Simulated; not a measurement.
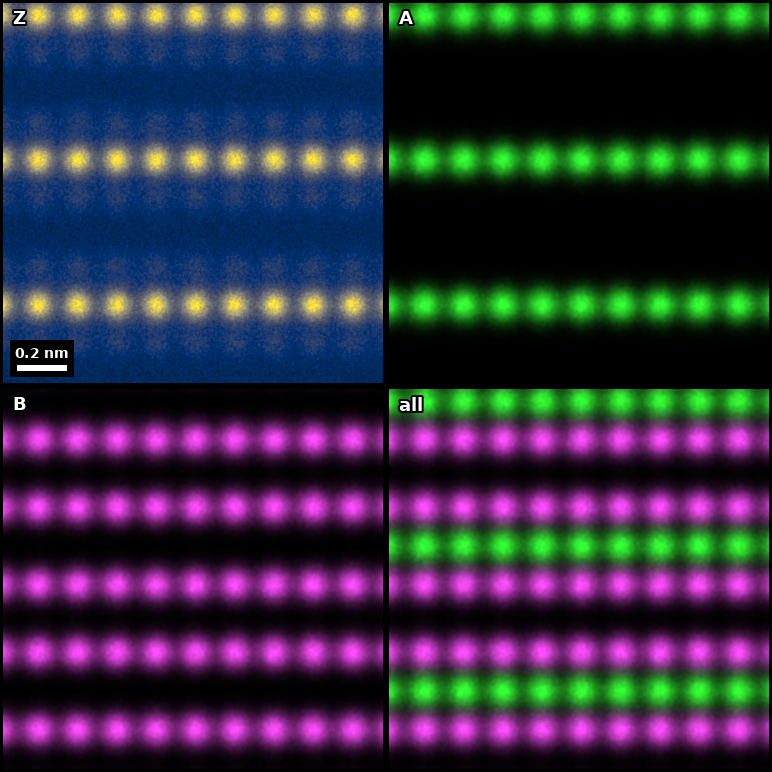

WS$_{2}$ (P-3m1, No. 164) along [210]. Panel Z: The image is simulated as a sum over atoms of Z^1.7, blurred by a 0.86 Å probe (no channelling). The probe carries 25 % of its weight in a tail 2.5 times as wide. The display is stretched by a gamma of 0.8; percentages refer to the linear signal. Shot noise was added. The other panels are simulated element maps (the number of atoms of one element along the beam, blurred by 1.1 Å, with counting noise; each on its own scale, no channelling); the last overlays them. Atomic positions: coordinates from a relaxation with the program, DFT PBE+D3(BJ), scalar-relativistic, plane waves, PAW; the starting structure was generated, so it need not be a known form of this composition.

```cif
data_structure
_symmetry_space_group_name_H-M 'P-3m1'
_symmetry_Int_Tables_number 164
_cell_length_a 3.1875
_cell_length_b 3.1875
_cell_length_c 5.8846
_cell_angle_alpha 90.000
_cell_angle_beta 90.000
_cell_angle_gamma 120.000
_cell_volume 51.78
loop_
_atom_site_label
_atom_site_type_symbol
_atom_site_symmetry_multiplicity
_atom_site_Wyckoff_symbol
_atom_site_fract_x
_atom_site_fract_y
_atom_site_fract_z
_atom_site_occupancy
W1 W 1 a 0.00000 0.00000 0.00000 1
S1 S 2 d 0.66667 0.33333 0.73292 1
```

Which element does each lettered map show?

A: W, B: S. The projected cell (1.59 × 5.88 Å, 90°) holds 3 columns: 2 of S and 1 of W. No column is shared by two of the mapped elements.

Timing: the PBE+D3(BJ) cell relaxation behind this (3 atoms in its input) needed 65 s on one thread of Arm Neoverse V2, with a peak memory of 0.56 GiB. The command was `dft run input.yaml --threads 1 --pin off --max-ram 2048MiB --backend cpu --events-out ev --progress --plain --runs-dir out`. The host was shared, so the time is rough. The program was a development build.
